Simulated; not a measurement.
## Ta: single-point calculation

Ta (Pm-3m, 1 atom in the cell), computed with DFT, LDA, plane waves, PAW, no spin polarisation.

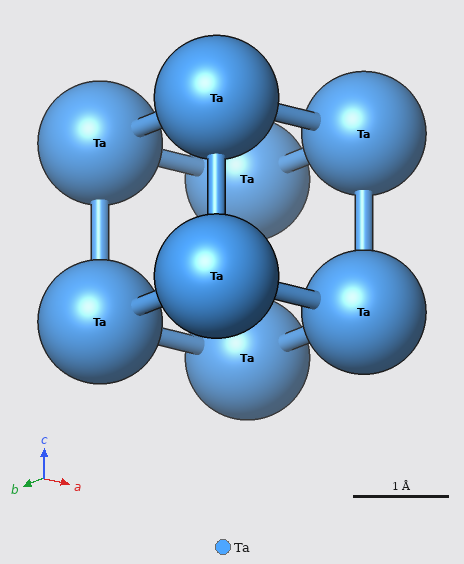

Figure 1. The structure (ball-and-stick view of the cell of the calculation, seen at an oblique angle). An atom can appear more than once, as a periodic image. Near neighbours in the periodic cell (some may lie outside the picture): Ta has 6 Ta at 1.98 Å.

Summary:

| quantity | value |
| --- | --- |
| outcome | converged |
| space group (tolerance 0.01 Å) | Pm-3m (221) |
| electrons treated | 13 |
| free energy | −9665.4011 eV |
| Fermi energy | 46.094 eV |
| pressure | 1007.28 GPa |
| largest force (length of the vector) | under 0.001 eV/Å |
| hardware | 1 thread of Arm Neoverse V1, 112 GiB of memory available, shared host |
| wall time | 52 s |
| peak memory | 0.46 GiB |

Notes:

Settings chosen away from the usual ones: scf.lower_state_search = "full". Spin–orbit coupling is left out, which matters for Ta. The cell is under a pressure of 1007 GPa at this level, so it is not at its equilibrium volume.

Input file:
```yaml
crystal:
  lattice:
    - [1.9768198352, 0.0, 0.0]
    - [0.0, 1.9768198352, 0.0]
    - [0.0, 0.0, 1.9768198352]
  atoms:
    - { symbol: Ta, position: [0.0, 0.0, 0.0] }
kpoints:
  mp_grid: { grid: [14, 14, 14] }
  band_path:
    path:
      - [0.0, 0.0, 0.0]
      - [0.0, 0.5, 0.0]
      - [0.5, 0.5, 0.0]
      - [0.0, 0.0, 0.0]
      - [0.5, 0.5, 0.5]
      - [0.0, 0.5, 0.0]
      - [0.5, 0.5, 0.5]
      - [0.5, 0.5, 0.0]
    npoints: 8
scf:
  occupations: { method: fermi_dirac, width: 0.05 }
  lower_state_search: full
hamiltonian:
  xc: lda
  pseudopotentials: { kind: paw }
output:
  forces: true
  stress: true
  eigenvalues: true
  populations: true
  write_density: true
  write_potential: true
  elf: true
  volumetric_format: npy
```

Run as:
```bash
dft run input.yaml --threads 1 --pin off --max-ram 2048MiB --backend cpu --events-out ev --progress --plain --runs-dir out
```

What the program printed:
```
the run goes by scf.lower_state_search full: where its kind and settings allow, a search for a lower-energy state can add stability tests and further SCF calculations, which can take many times as long as the SCF (see the manual's entry of the key); standard usually adds fewer, off none
Engine: dft, aarch64-unknown-linux-gnu
Pseudopotentials: kind: paw
Pseudopotential: Ta, paw, valence charge 13, recommended cutoff 420 eV (normal), Ta.paw
Functional definition: SPW92
  exchange = slater_x
  correlation = pw_c
Crystal: 1 atoms, lattice volume = 7.725 Å³
Basis set: ecut = 420 eV, 147 PW (Γ)
Bands: 11, of which v1, the nominal top of the filled ones, is band 7 counted from 1 (6 counted from 0)
Symmetry: 48 space group operations
Space group: Pm-3m (ITA 221), of the structure as read, at distance tolerance 2.0e-5 Å
k-points: 120 of 2744
Non-local potential: Ta, projectors of the file, l = 0: 3, l = 1: 2, l = 2: 2, l = 3: 1
PAW form: soft (Blöchl's): semilocal exchange-correlation on the pseudo side does not see the compensation charge
PAW frozen core: Ta, regenerated for the run's functional, and the local potential with it (the file was generated under x = pbe(κ = 0.804, μ = 0.2195149727645171), c = pbe(β = 0.06672455060314922))
PAW one-centre angular grid: Ta, 590 points (default); XC on 64 Gauss nodes
Initial density: superposition of atomic densities (neutral atoms: chi_scale 0, normalization atom), corrected by the library's trained network
Initial wavefunctions: pseudopotential atomic-orbital guess
Functional: x = slater, c = lda
SCF iter   1: F=—  HF=-9665.968653 eV  |F-HF|=—  |Δ(HF+E_count)|=         —  Δρ=3.08e-1  dr2=2.13e0  ethr=1.77e-3  ⟨swp⟩=5.8  Hψ=7718  notcnv=0
preconditioner: auto → none  [metal: Δε(μ)=0.049 eV  Ē_g=34.541 eV  σ=0.050 eV  W_gap=0.24  n_scr=0 (ndim 8)  ℏωp=44.3 eV  f_vac=0.000  D(μ)=0.64/eV (n_scr^D=6)]
SCF iter   2: F=—  HF=-9665.468321 eV  |F-HF|=—  |Δ(HF+E_count)|=   5.00e-1  Δρ=1.40e-1  dr2=3.96e-1  ethr=1.77e-3  ⟨swp⟩=3.4  Hψ=3551  notcnv=0  defer=33
SCF iter   3: F=—  HF=-9665.400841 eV  |F-HF|=—  |Δ(HF+E_count)|=   6.75e-2  Δρ=6.95e-3  dr2=1.01e-3  ethr=1.77e-3  ⟨swp⟩=3.0  Hψ=2292  notcnv=0  defer=33
SCF iter   4: F=—  HF=-9665.401069 eV  |F-HF|=—  |Δ(HF+E_count)|=   2.29e-4  Δρ=5.63e-4  dr2=3.69e-6  ethr=7.79e-6  ⟨swp⟩=2.2  Hψ=1925  notcnv=0  defer=33
SCF iter   5: F=—  HF=-9665.401074 eV  |F-HF|=—  |Δ(HF+E_count)|=   5.05e-6  Δρ=4.63e-5  dr2=6.58e-8  ethr=2.84e-8  ⟨swp⟩=2.1  Hψ=2002  notcnv=0  defer=33
SCF iter   6: F=-9665.401074 eV  HF=-9665.401074 eV  |F-HF|=6.53e-10  |Δ(HF+E_count)|=   3.74e-8  Δρ=6.86e-6  dr2=1.05e-9  ethr=5.06e-10  ⟨swp⟩=8.4  Hψ=9233  notcnv=0
SCF 1 converged in 6 iterations: F = -9665.401074 eV  dr2 = 1.05e-9
  greatest PAW one-centre occupation: 1.001 electrons in one spin orbital (limit 2), on the Ta atom at site 0 (counted from 0), in its partial waves of l = 1
Symmetry: 1 space group operations
k-points: 1376 of 2744 (time reversal used)
Initial density: read from a saved state, or passed on in memory by an earlier SCF of this step, an earlier step, the calling program or the single point that the run made first
iter 1 solved again at ethr=6.28e-9 eV; its pass at ethr=3.10e-3 eV (dr2=8.16e-7 eV) is discarded
SCF iter   1: F=—  HF=-9665.401074 eV  |F-HF|=—  |Δ(HF+E_count)|=         —  Δρ=6.89e-6  dr2=1.06e-9  ethr=6.28e-9  ⟨swp⟩=3.8  Hψ=139205  notcnv=0
preconditioner: auto → none  [metal: Δε(μ)=0.019 eV  Ē_g=34.716 eV  σ=0.050 eV  W_gap=0.09  n_scr=0 (ndim 8)  ℏωp=44.3 eV  f_vac=0.000  D(μ)=0.48/eV (n_scr^D=6)]
SCF iter   2: F=-9665.401074 eV  HF=-9665.401074 eV  |F-HF|=1.04e-10  |Δ(HF+E_count)|=   9.66e-9  Δρ=3.07e-6  dr2=1.95e-10  ethr=8.13e-12  ⟨swp⟩=2.8  Hψ=32703  notcnv=0
SCF 2 converged in 2 iterations: F = -9665.401074 eV  dr2 = 1.95e-10
an SCF from the run's close, with 47 of the crystal's symmetry operations given up (1376 k-points in place of 120), reached no lower state that the run goes on to. This is no proof of a minimum
NSCF: frozen V_eff on 57 k-points
SCF converged after 6 iterations
Free energy (F): -9665.401074 eV
Harris-Foulkes:  -9665.401074 eV  (|F-HF|=6.53e-10)
Internal energy: -9665.397363 eV  (E = F + TS)
E sigma→0 (E₀):  -9665.399219 eV
Entropy (-TS):   -0.003711 eV (-3.711 meV/atom)
Fermi energy:    46.094384 eV
--- Per-component energies (eV) ---
  E_band       = 213.792502
  E_kinetic    = 430.125738
  E_local      = -89.842342  (includes V_loc(G=0)·N_el)
  E_nonlocal   = 43.481247
  E_hartree    = 94.375892
  E_xc         = -233.229137
  E_vxc        = -224.398693  (∫ρ·V_xc dr)
  E_paw        = -8164.157520  (= ΣΔE_a)
  E_vpaw       = -134.325597  (= ΣTr[D̂ρ^β])
  E_aug_tail   = 0.000184  (compensation charges beyond the density's cutoff)
  E_ewald      = -1746.410328
  E_core_change = 0.258903  (= ΣΔE_core)
  E_smearing   = -0.003711  (= −TS)
  E_closure    = 0.000000  (closes the sum)
  Σ components = -9665.401074   (vs F -9665.401074, Δ=0.00e0)
--- Forces (eV/Å), atoms counted from 1 ---
  atom   1  Ta     0.00000000    -0.00000000     0.00000000
  max |Σ_I F_I| component: 4.11e-32 eV/Å
--- Stress (GPa, compression-positive) ---
     1007.281169       0.000000       0.000000
       -0.000000    1007.281169       0.000000
       -0.000000       0.000000    1007.281169
  P = ⅓ Tr σ = 1007.2812 GPa (10072.812 kbar)
--- Band table (eV; the first three rows and the last of 120) ---
  k-point 0: bands = ["-26.1624", "14.9118", "14.9118", "14.9118", "35.4488", "35.4488", "36.8158", "62.3363", "62.3363", "62.3363", "73.0125"]
  k-point 1: bands = ["-26.0618", "13.8788", "14.9762", "14.9762", "35.5771", "36.2120", "37.6285", "60.9015", "60.9015", "62.4286", "71.3590"]
  k-point 2: bands = ["-25.7729", "11.4445", "15.1639", "15.1639", "35.9465", "37.0206", "40.8235", "57.9452", "57.9452", "62.6932", "68.2748"]
  k-point 119: bands = ["-19.2224", "6.8316", "6.8316", "6.8316", "34.3561", "34.3561", "34.3561", "49.7407", "73.7273", "73.7273", "83.7596"]
--- Löwdin populations: 1 site ---
  site symbol       q [e]
     0     Ta     12.9540
  spilling = 0.003537 (of n_electrons = 13.000000)
```

File populations.tsv:
```
# site	symbol	l	j	q
# orbitals = lowdin
# n_electrons = 13.000000
# spilling = 0.003537
0	Ta	0_5S	-	1.723936
0	Ta	0_6S	-	0.530135
0	Ta	1_5P	-	5.687004
0	Ta	2_5D	-	5.012939
```

File rho_z.tsv:
```
# z_ang	rho[e/angstrom^3]
# format = dft-planar-average/11
# lattice	1.976819835	0.000000000	0.000000000
# lattice	0.000000000	1.976819835	0.000000000
# lattice	0.000000000	0.000000000	1.976819835
# sites	1
# site	73	0.000000000	0.000000000	0.000000000
0.000000	2.544455e0
0.131788	2.489314e0
0.263576	2.310950e0
0.395364	2.001562e0
0.527152	1.606757e0
0.658940	1.220460e0
0.790728	9.327119e-1
0.922516	7.872954e-1
1.054304	7.872954e-1
1.186092	9.327119e-1
1.317880	1.220460e0
1.449668	1.606757e0
1.581456	2.001562e0
1.713244	2.310950e0
1.845032	2.489314e0
```

File v_z.tsv:
```
# z_ang	v_es[eV]	v_tot[eV]
# format = dft-planar-average/11
# xc	lda
# density_cutoff_ev	1680
# datasets	Ta=:simpson_from_first_knot:soft:shift=-2157381
# lattice	1.976819835	0.000000000	0.000000000
# lattice	0.000000000	1.976819835	0.000000000
# lattice	0.000000000	0.000000000	1.976819835
# sites	1
# site	73	0.000000000	0.000000000	0.000000000
0.000000	6.569782e0	-1.468128e1
0.131788	7.762910e0	-1.324583e1
0.263576	1.110982e1	-9.175954e0
0.395364	1.593484e1	-3.204235e0
0.527152	2.129491e1	3.555187e0
0.658940	2.625108e1	9.892904e0
0.790728	3.014044e1	1.486519e1
0.922516	3.237418e1	1.768501e1
1.054304	3.237418e1	1.768501e1
1.186092	3.014044e1	1.486519e1
1.317880	2.625108e1	9.892904e0
1.449668	2.129491e1	3.555187e0
1.581456	1.593484e1	-3.204235e0
1.713244	1.110982e1	-9.175954e0
1.845032	7.762910e0	-1.324583e1
```

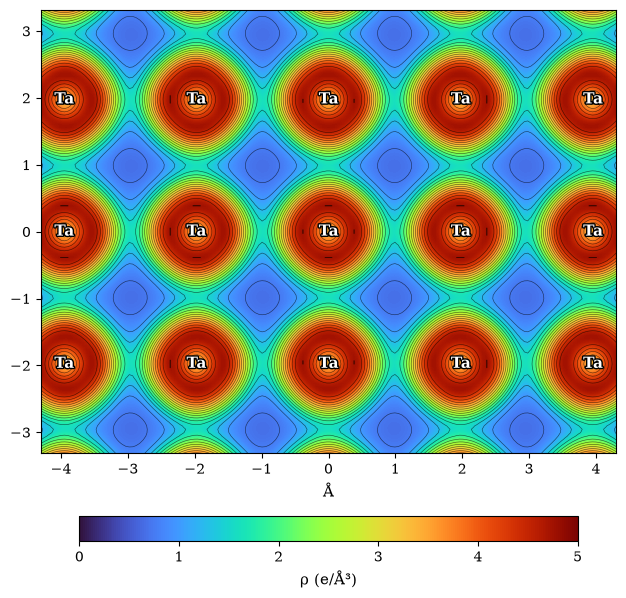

Figure 2. Valence pseudo-density on the (001) plane of the conventional cell. Atoms in the plane: Ta. Ta–Ta (1.98 Å): the density is about 1.6 e/Å³ at the midpoint. Away from the nuclei the density in this plane falls to 0.67 e/Å³ at its lowest. The fields are those of the smooth PAW valence density.
